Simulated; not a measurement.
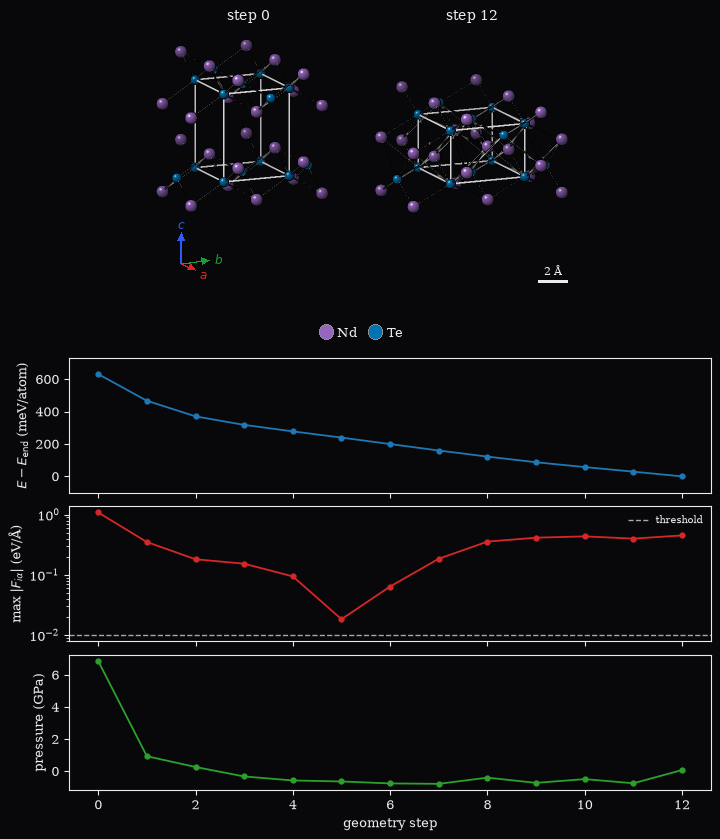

First and last geometry of a relaxation of a crystal of NdTe (built on the PbO type), with the history of the run. A ball-and-stick model of the cell of the calculation, seen slightly off an axis.

All numbers below come from DFT PBE, scalar-relativistic, plane waves, PAW. (plane-wave cutoff 420 eV; k-point mesh 8 × 8 × 6; occupations gaussian; smearing width 0.05 eV; collinear spin; cell and atoms relaxed; force threshold 0.01 eV/Å; at most 60 steps)

### What do the curves and the structures tell?

The run was cut off at its time limit before the relaxation converged, so the last structure is only a point on the way. After 12 geometry steps the energy has fallen by 631 meV per atom. The largest force component goes from 1.1 to 0.45 eV/Å. Pressure: 6.86 GPa at the start and 0.07 GPa at the end. The largest moves relative to the cell, 0.49 Å, are those of Nd atoms. Te stays in place. The drawn cell changes as follows: a = b 5.090 → 5.766 Å (+13.3 %), c 6.414 → 3.886 Å (−39.4 %); the volume changes by −22.3 %. Among the contacts that change: Nd–Te 5.517 → 3.802 Å, Te–Te 3.599 → 4.077 Å, Nd–Te 2.964 → 3.208 Å. New near contacts form, among them: Nd–Te (5.52 → 3.80 Å). Among the angles between lasting bonds that change: Te–Nd–Te 118.3° → 128.0°, Nd–Te–Nd 118.3° → 128.0°, Te–Nd–Te 74.8° → 78.9°. The space group stays P4/nmm (No. 129). Cost: 18 min on 2 threads of Arm Neoverse V2 (shared host), peak memory 1.5 GiB.

| step | E − E(0), meV/atom | largest force component, eV/Å | pressure, GPa | volume, Å³/atom |
| --- | --- | --- | --- | --- |
| 0 | 0.00 | 1.0895 | 6.86 | 41.546 |
| 1 | -164.48 | 0.3520 | 0.94 | 45.661 |
| 2 | -260.85 | 0.1825 | 0.26 | 48.105 |
| 3 | -313.58 | 0.1538 | -0.33 | 48.236 |
| 4 | -353.56 | 0.0947 | -0.58 | 47.030 |
| 5 | -391.88 | 0.0184 | -0.64 | 45.117 |
| 6 | -431.78 | 0.0644 | -0.76 | 43.013 |
| 7 | -471.76 | 0.1859 | -0.79 | 40.671 |
| 8 | -509.31 | 0.3581 | -0.40 | 37.823 |
| 9 | -544.26 | 0.4160 | -0.73 | 35.508 |
| 10 | -573.92 | 0.4373 | -0.49 | 34.252 |
| 11 | -602.35 | 0.4016 | -0.75 | 33.828 |
| 12 | -631.40 | 0.4536 | 0.07 | 32.299 |

Limits of the set-up: without a dispersion correction the spacing of layers or molecules that only dispersion holds together is unreliable; 4f states are treated without a Hubbard U.
